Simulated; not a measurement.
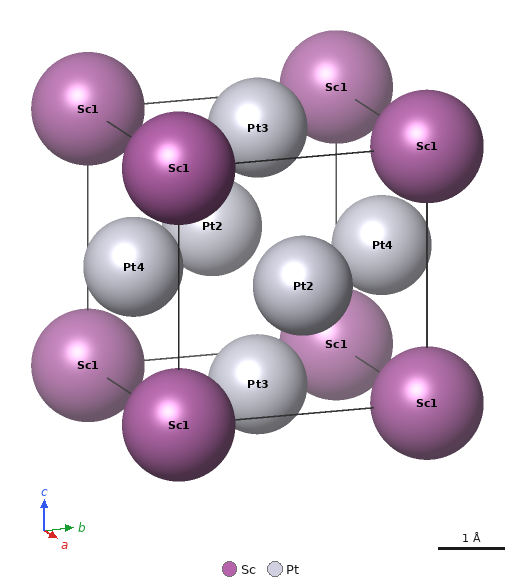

Reference structure: solid ScPt3 (built on the AuCu3 type). The picture is a spheres-only view of the cell of the calculation, seen slightly off an axis.

Method: DFT PBE, scalar-relativistic, plane waves, PAW. (plane-wave cutoff 420 eV; k-point mesh 8 × 8 × 8; occupations gaussian; smearing width 0.05 eV; no spin polarisation)

The variant: The cell is strained by +1.5 % along [1 1 0], −1.5 % along [1 −1 0], none along the third axis (volume 0.0 %), the atoms keeping their fractional coordinates. No relaxation follows.

Question: What does the calculation give for the changed structure?

Answer: It costs 4.6 meV per atom. The pressure goes from 0.0 to 0.2 GPa. The principal stresses (compression positive) are 3.6 GPa along [1 −1 0], −0.1 GPa along c, −2.9 GPa along [1 1 0]. All forces vanish by symmetry. Near-neighbour distances before and after: Pt–Sc 2.833 → 2.790 to 2.875 Å, Pt–Pt 2.833 → 2.790 to 2.875 Å. The space group (tolerance 0.01 Å) goes from Pm-3m (No. 221) to Cmmm (No. 65).

The changed structure in the same view:

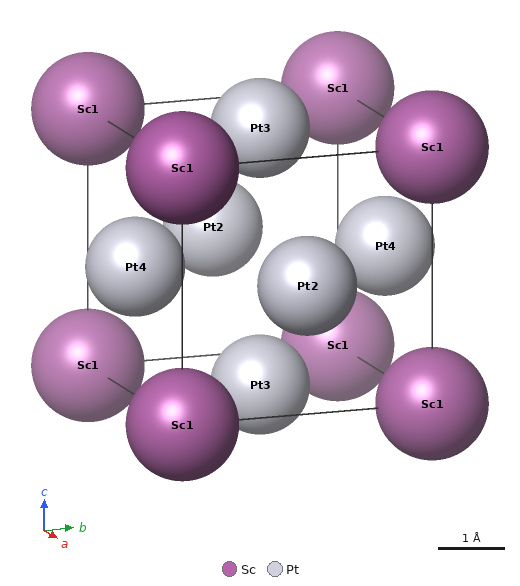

Of two timed runs behind this (PBE single point; inputs of 4 atoms), the shorter took 2.1 s of wall time and the longer 5.6 s, on 2 threads of Arm Neoverse V1. Launch command: `dft run input.yaml --threads 2 --pin off --max-ram 2662MiB --backend cpu --events-out ev --progress --plain --runs-dir out`. The hosts were shared, and the program was a development build.
